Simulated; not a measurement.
# Band-structure calculation of Ta$_{2}$N

System: Ta$_{2}$N (P6/mmm, 6 atoms in the cell).
Method: DFT PBE, scalar-relativistic, plane waves, PAW, no spin polarisation.

The structure was made by a generator, so it may or may not be a known phase. Figures and captions count atoms from 1; the log counts them from 0 in places.

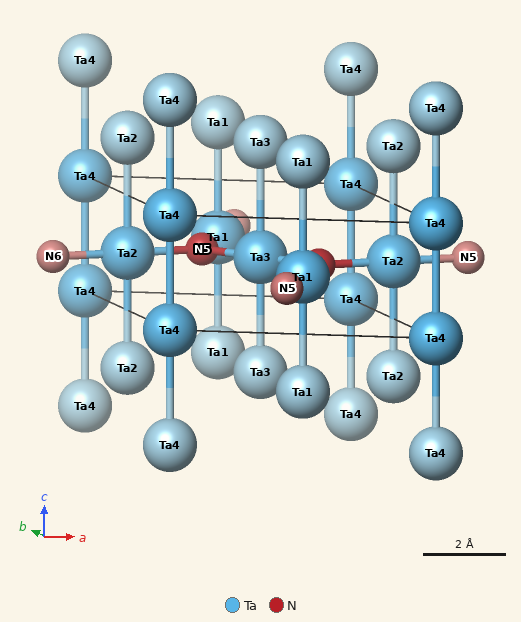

Figure 1. The input geometry (ball-and-stick view of the cell of the calculation, seen slightly off an axis; neighbours outside the cell are drawn fainter; atoms are numbered from 1 in the order of the input).

**Input**
```yaml
crystal:
  lattice:
    - [6.6448201879, 0.0, 0.0]
    - [-3.3224100939, 5.7545830863, 0.0]
    - [0.0, 0.0, 2.8462271882]
  atoms:
    - { symbol: Ta, position: [0.5, 0.0, 0.5] }
    - { symbol: Ta, position: [0.0, 0.5, 0.5] }
    - { symbol: Ta, position: [0.5, 0.5, 0.5] }
    - { symbol: Ta, position: [0.0, 0.0, 0.0] }
    - { symbol: "N", position: [0.3333333333, 0.6666666667, 0.5] }
    - { symbol: "N", position: [0.6666666667, 0.3333333333, 0.5] }
basis:
  ecutwfc: 420
kpoints:
  mp_grid: { grid: [6, 6, 14] }
  band_path:
    path:
      - [[0.0, 0.0, 0.0], [0.5, 0.0, 0.0], [0.33333333, 0.33333333, 0.0], [0.0, 0.0, 0.0], [0.0, 0.0, 0.5], [0.5, 0.0, 0.5], [0.33333333, 0.33333333, 0.5], [0.0, 0.0, 0.5]]
      - [[0.5, 0.0, 0.5], [0.5, 0.0, 0.0]]
      - [[0.33333333, 0.33333333, 0.5], [0.33333333, 0.33333333, 0.0]]
    npoints: 14
hamiltonian:
  xc: pbe
scf:
  occupations: { method: gaussian, width: 0.1 }
  n_extra_bands: 15
output:
  forces: true
  stress: true
  eigenvalues: true
  populations: true
  dos: { projected: true, de: 0.02, nscf_kmesh: { grid: [8, 8, 17] } }
  bader: true
  write_density: true
  write_potential: true
  elf: true
  volumetric_format: npy
```

Hardware: 1 thread of Intel Xeon @ 2.50GHz (Skylake/Cascade Lake), 32 GiB of memory available, shared host.

Launch command:
```bash
dft run input.yaml --threads 1 --pin off --max-ram 2560MiB --backend cpu --events-out ev --progress --plain --runs-dir out
```

**Log**
```
scf.n_extra_bands = 15 over 31 filled bands (N_el = 62.0): the run solves 46 bands
Engine: dft, x86_64-unknown-linux-gnu
Pseudopotentials: kind: paw
Pseudopotential: Ta, paw, valence charge 13, recommended cutoff 420 eV (normal), Ta.paw
Pseudopotential: N, paw, valence charge 5, recommended cutoff 420 eV (normal), N.paw
Functional definition: PBE
  parameter kappa = 0.804
  parameter beta = 0.06672455060314922
  exchange = pbe_x(kappa = kappa, mu = beta*pi^2/3)
  correlation = pbe_c(beta = beta)
Crystal: 6 atoms, lattice volume = 108.835 Å³
Basis set: ecut = 420 eV, 2121 PW (Γ), exchange–correlation on 90×90×40 points (8 copies of the dense FFT grid, shifted against one another)
Bands: 46, of which v1, the nominal top of the filled ones, is band 31 counted from 1 (30 counted from 0)
Symmetry: 24 space group operations
Space group: P6/mmm (ITA 191), of the structure as read, at distance tolerance 4.8e-5 Å
k-points: 56 of 504
Non-local potential: Ta, projectors of the file, l = 0: 3, l = 1: 2, l = 2: 2, l = 3: 1
Non-local potential: N, projectors of the file, l = 0: 2, l = 1: 2, l = 2: 1
PAW form: soft (Blöchl's): semilocal exchange-correlation on the pseudo side does not see the compensation charge
PAW one-centre angular grid: Ta, 590 points (default); XC on 64 Gauss nodes
PAW one-centre angular grid: N, 110 points (default); XC on 64 Gauss nodes
Initial density: superposition of atomic densities (neutral atoms: chi_scale 0, normalization atom), corrected by the library's trained network
Initial wavefunctions: pseudopotential atomic-orbital guess
Functional: x = pbe(κ = 0.804, μ = 0.2195149727645171), c = pbe(β = 0.06672455060314922)
SCF iter   1: F=—  HF=-40494.499765 eV  |F-HF|=—  |Δ(HF+E_count)|=         —  Δρ=1.31e-2  dr2=4.90e-1  ethr=1.77e-3  ⟨swp⟩=5.5  Hψ=10289  notcnv=0  defer=57
preconditioner: auto → Kerker (q_TF=auto, 2.484 Å⁻¹)  [metal: Δε(μ)=0.013 eV  Ē_g=7.627 eV  σ=0.100 eV  W_gap=0.07  n_scr=32 (ndim 8)  ℏωp=19.5 eV  f_vac=0.000  D(μ)=5.76/eV (n_scr^D=56)]
SCF iter   2: F=—  HF=-40494.456667 eV  |F-HF|=—  |Δ(HF+E_count)|=   4.31e-2  Δρ=6.87e-3  dr2=1.42e-1  ethr=7.91e-4  ⟨swp⟩=1.0  Hψ=3024  notcnv=0  defer=66
SCF iter   3: F=—  HF=-40494.439632 eV  |F-HF|=—  |Δ(HF+E_count)|=   1.70e-2  Δρ=1.06e-3  dr2=1.75e-3  ethr=2.28e-4  ⟨swp⟩=1.3  Hψ=2176  notcnv=0  defer=66
SCF iter   4: F=—  HF=-40494.439411 eV  |F-HF|=—  |Δ(HF+E_count)|=   2.21e-4  Δρ=3.01e-4  dr2=1.25e-4  ethr=2.82e-6  ⟨swp⟩=2.0  Hψ=2947  notcnv=0  defer=66
SCF iter   5: F=—  HF=-40494.439397 eV  |F-HF|=—  |Δ(HF+E_count)|=   1.47e-5  Δρ=1.01e-4  dr2=1.40e-5  ethr=2.01e-7  ⟨swp⟩=2.0  Hψ=2781  notcnv=0  defer=66
SCF iter   6: F=—  HF=-40494.439372 eV  |F-HF|=—  |Δ(HF+E_count)|=   2.45e-5  Δρ=2.51e-5  dr2=8.00e-7  ethr=2.25e-8  ⟨swp⟩=2.1  Hψ=2949  notcnv=0  defer=130
SCF iter   7: F=-40494.439372 eV  HF=-40494.439372 eV  |F-HF|=7.28e-9  |Δ(HF+E_count)|=   1.76e-8  Δρ=4.77e-6  dr2=3.32e-8  ethr=1.61e-10  ⟨swp⟩=14.1  Hψ=16331  notcnv=0
SCF 1 converged in 7 iterations: F = -40494.439372 eV  dr2 = 3.32e-8
  greatest PAW one-centre occupation: 0.999 electrons in one spin orbital (limit 2), on the Ta atom at site 2 (counted from 0), in its partial waves of l = 0
```

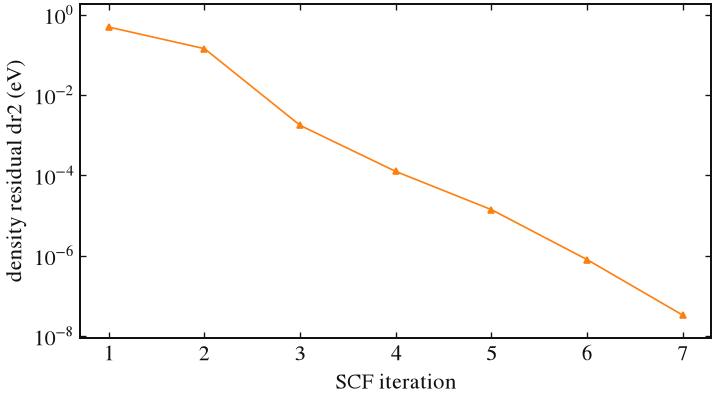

Figure 2. Convergence of the self-consistent field: density residual dr2 against the SCF iteration. The residual falls at every step.

```
NSCF: frozen V_eff on 129 k-points
NSCF: frozen V_eff on 90 k-points
SCF converged after 7 iterations
Free energy (F): -40494.439372 eV
Harris-Foulkes:  -40494.439372 eV  (|F-HF|=7.28e-9)
Internal energy: -40494.407231 eV  (E = F + TS)
E sigma→0 (E₀):  -40494.423302 eV
Entropy (-TS):   -0.032141 eV (-5.357 meV/atom)
Fermi energy:    13.195963 eV
--- Per-component energies (eV) ---
  E_band       = -696.291000
  E_kinetic    = 1715.069890
  E_local      = -3629.516715  (includes V_loc(G=0)·N_el)
  E_nonlocal   = 151.498215
  E_hartree    = 1257.408772
  E_xc         = -986.389189
  E_vxc        = -958.615002  (∫ρ·V_xc dr)
  E_paw        = -33840.883189  (= ΣΔE_a)
  E_vpaw       = -489.546529  (= ΣTr[D̂ρ^β])
  E_aug_tail   = 0.000795  (compensation charges beyond the density's cutoff)
  E_ewald      = -5161.595811
  E_smearing   = -0.032141  (= −TS)
  E_closure    = 0.000000  (closes the sum)
  Σ components = -40494.439372   (vs F -40494.439372, Δ=0.00e0)
--- Forces (eV/Å), atoms counted from 1 ---
  atom   1  Ta     0.00000000     0.00000000     0.00000000
  atom   2  Ta     0.00000000     0.00000000     0.00000000
  atom   3  Ta    -0.00000000    -0.00000000     0.00000000
  atom   4  Ta     0.00000000    -0.00000000     0.00000000
  atom   5  N      0.00000000     0.00000000     0.00000000
  atom   6  N     -0.00000000    -0.00000000     0.00000000
  max |Σ_I F_I| component: 3.70e-17 eV/Å
--- Stress (GPa, compression-positive) ---
       -0.030320      -0.000000       0.000000
        0.000000      -0.030320       0.000000
        0.000000       0.000000       0.012623
  P = ⅓ Tr σ = -0.0160 GPa (-0.160 kbar)
--- Band table (eV; the first three rows and the last of 56) ---
  k-point 0: bands = ["-55.0900", "-54.9155", "-54.9019", "-54.9019", "-22.1114", "-21.7085", "-21.7085", "-21.5567", "-21.5567", "-21.3468", "-21.3468", "-21.2969", "-20.9824", "-20.9564", "-20.9351", "-20.9351", "-3.1796", "-0.0776", "6.0327", "6.0327", "7.4783", "9.9163", "9.9163", "10.0242", "10.2370", "10.3093", "10.3093", "11.9947", "12.0014", "12.0014", "12.3167", "14.0585", "14.0585", "15.0348", "15.0348", "15.7905", "15.7905", "16.7330", "16.7960", "16.7960", "17.1598", "17.2685", "17.2685", "17.4445", "17.4445", "17.7529"]
  k-point 1: bands = ["-55.0875", "-54.9129", "-54.8993", "-54.8993", "-22.1061", "-21.7041", "-21.7041", "-21.5519", "-21.5519", "-21.3435", "-21.3435", "-21.2928", "-21.0232", "-20.9988", "-20.9767", "-20.9767", "-3.1468", "-0.0487", "6.0650", "6.0650", "7.6083", "9.9744", "10.1073", "10.1073", "10.1707", "10.3231", "10.3231", "12.0668", "12.1098", "12.1098", "12.3736", "13.8933", "13.8933", "15.0520", "15.0520", "15.4949", "15.4949", "16.5872", "16.5872", "16.7523", "16.8018", "17.2674", "17.2674", "17.5665", "17.5665", "17.7130"]
  k-point 2: bands = ["-55.0805", "-54.9056", "-54.8921", "-54.8921", "-22.0913", "-21.6917", "-21.6917", "-21.5382", "-21.5382", "-21.3342", "-21.3342", "-21.2815", "-21.1363", "-21.1163", "-21.0921", "-21.0921", "-3.0538", "0.0352", "6.1536", "6.1536", "7.9668", "9.3094", "10.3632", "10.3632", "10.4301", "10.6310", "10.6310", "12.1944", "12.4672", "12.4672", "12.8477", "13.4904", "13.4904", "14.7635", "14.7635", "15.0955", "15.0955", "16.0045", "16.0045", "16.0149", "16.8069", "17.2617", "17.2617", "17.5818", "17.9710", "17.9710"]
  k-point 55: bands = ["-55.0393", "-54.8563", "-54.8563", "-54.8497", "-21.8082", "-21.8082", "-21.7607", "-21.7552", "-21.7552", "-21.7320", "-21.5980", "-21.4528", "-21.4528", "-21.2998", "-21.2558", "-21.2558", "-1.1566", "-1.1566", "7.2145", "7.2145", "7.2906", "8.9684", "8.9684", "9.5928", "10.4993", "11.2131", "11.2131", "11.7962", "11.7962", "12.8624", "13.5066", "14.8757", "14.8757", "15.5948", "15.5948", "15.6491", "15.6491", "15.9648", "16.3942", "16.3942", "17.0021", "17.7630", "17.7630", "17.8550", "18.8419", "21.5884"]
--- Löwdin populations: 6 sites ---
  site symbol       q [e]
     0     Ta     12.4803
     1     Ta     12.4803
     2     Ta     12.4803
     3     Ta     12.7852
     4      N      5.6888
     5      N      5.6888
  spilling = 0.006393 (of n_electrons = 62.000000)
--- Bader charges: 6 sites ---
  site symbol  charge [e]  shift [e]
     0     Ta      1.0860     0.0041
     1     Ta      1.0860     0.0041
     2     Ta      1.0860     0.0041
     3     Ta     -0.0238     0.0000
     4      N     -1.6171     0.0062
     5      N     -1.6171     0.0062
  estimated error of the sums over rays = 7.3e-4 e
```

**File bader_charges.tsv**
```
# site	symbol	x_ang	y_ang	z_ang	partial_charge_e	electrons	volume_ang3	relative_density_drop	shared_charge_e	partial_wave_shift_e
# quadrature_error_electrons = 7.3e-4
0	Ta	3.3224	0.0000	1.4231	1.08602	71.91398	19.04	-	1.08602	0.00411
1	Ta	-1.6612	2.8773	1.4231	1.08604	71.91396	19.04	-	1.08604	0.00411
2	Ta	1.6612	2.8773	1.4231	1.08600	71.91400	19.04	-	1.08600	0.00412
3	Ta	0.0000	0.0000	0.0000	-0.02380	73.02380	27.43	-	-0.02380	0.00000
4	N	0.0000	3.8364	1.4231	-1.61713	8.61713	12.14	-	-1.61713	0.00617
5	N	3.3224	1.9182	1.4231	-1.61713	8.61713	12.14	-	-1.61713	0.00617
```

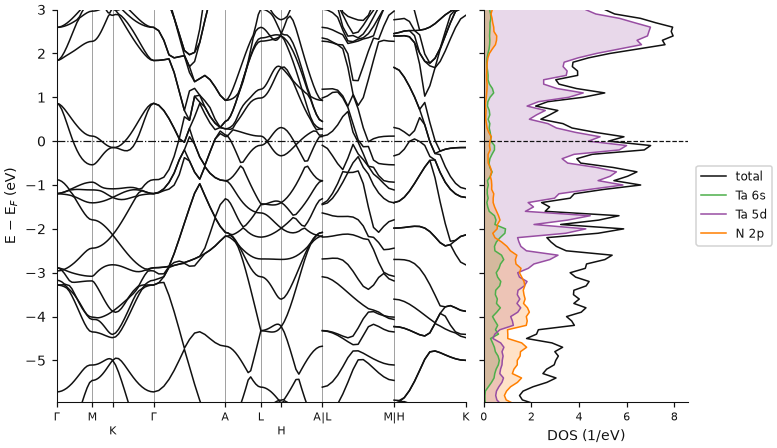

Figure 3. Band structure along Γ–M–K–Γ–A–L–H–A|L–M|H–K and density of states (projected on Löwdin-orthogonalised atomic shells), with energies from the Fermi level. Bands cross the Fermi level: a metal at this level of theory.

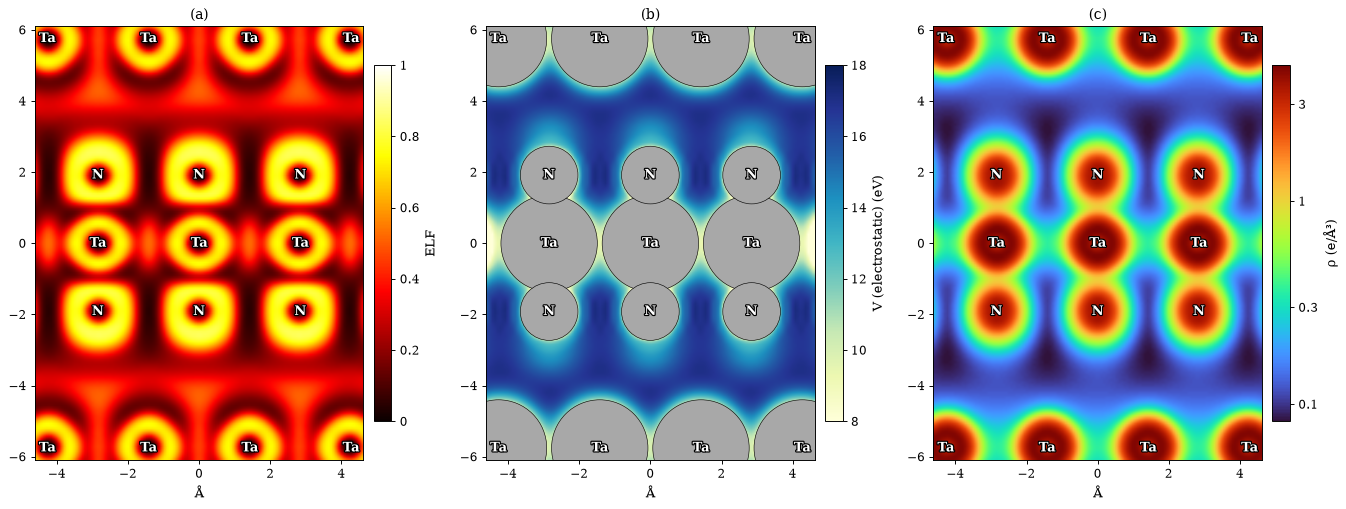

Figure 4. (a) electron localisation function; (b) electrostatic potential energy of an electron; (c) valence charge density (pseudo) on the (110) plane of the conventional cell. Grey discs, where drawn, cover atomic cores. Ta–N (1.92 Å): ρ at the midpoint is about 1.1 e/Å³; the ELF peaks at about 0.80 in the valence shell of N, 0.6 Å from its nucleus, and drops to about 0.30 between the two atoms (a polar contact without a shared pair, in a metal). Ta–Ta (2.85 Å): the density is about 0.37 e/Å³ at the midpoint; the ELF is about 0.55 at the midpoint (no shared electron pair). Away from the nuclei the density in this plane falls to 0.08 e/Å³ at its lowest. The strong features right at Ta lie inside the PAW spheres (semicore, d or f shells) and say nothing about bonding. Outside the cores the potential energy rises away from the atoms and is highest about 1.3 Å from the nearest atoms; outside the discs it spans about 9 eV, and its zero is arbitrary. The fields are those of the smooth PAW valence density.

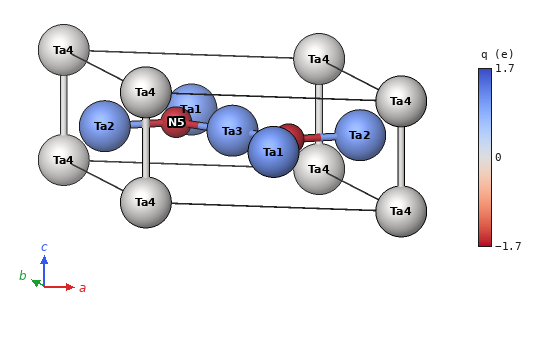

Figure 5. Bader charges, as the colour of each atom (ball-and-stick view of the cell of the calculation, seen slightly off an axis; atoms are numbered from 1 in the order of the input). By element: Ta −0.02 to +1.09 and N −1.62 e.

**Results in brief**

```csv
quantity,value
outcome,converged
space group (tolerance 0.01 Å),P6/mmm (191)
electrons treated,62
free energy,−40494.4394 eV
Fermi energy,13.196 eV
gap on the k-point mesh,none (metallic)
pressure,−0.02 GPa
largest force (length of the vector),under 0.001 eV/Å
wall time,2.4 min
peak memory,0.68 GiB
```

Spin–orbit coupling is left out, which matters for Ta.
